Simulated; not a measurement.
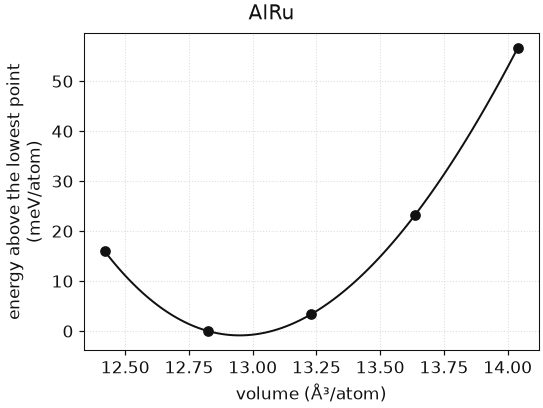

Plotted: energy above the lowest point against volume for AlRu, space group Pm-3m (No. 221) (one of a set of cubic test structures, which need not be the stable phase).

Calculation (development build): equation of state of a cubic crystal from periodic Kohn-Sham density functional theory without spin, third-order Birch-Murnaghan fit to the free energies; pressure corrected for the finite basis. Level: HSE06.

| setting | value |
| --- | --- |
| structure type | CsCl |
| atoms in cell | 2 |
| space group number | 221 |
| lattice centring | simple cubic |
| k mesh | 4×4×4 |
| occupation method | Fermi–Dirac |
| occupation width | 0.1 eV |
| wave cutoff | 700 eV |
| datasets | hard PAW |
| density tolerance | 1e-10 eV |
| bands | 18 |
| density cutoff ratio | 4 |
| search for lower states | default |
| exchange singularity | regularized |

From this curve and the settings, what does the calculation give for the pressure at the same points?

The pressure falls from 10.6 GPa at volume 12.420 Å³/atom to −15.7 GPa at 14.040 Å³/atom, and changes sign near 12.96 Å³/atom.

| volume (Å³/atom) | pressure (GPa) |
| --- | --- |
| 12.420 | 10.6 |
| 12.825 | 2.3 |
| 13.230 | −4.8 |
| 13.635 | −10.7 |
| 14.040 | −15.7 |

Caveats: coarse k-mesh, values are not converged in k; pseudopotentials made with PBE, not this functional.
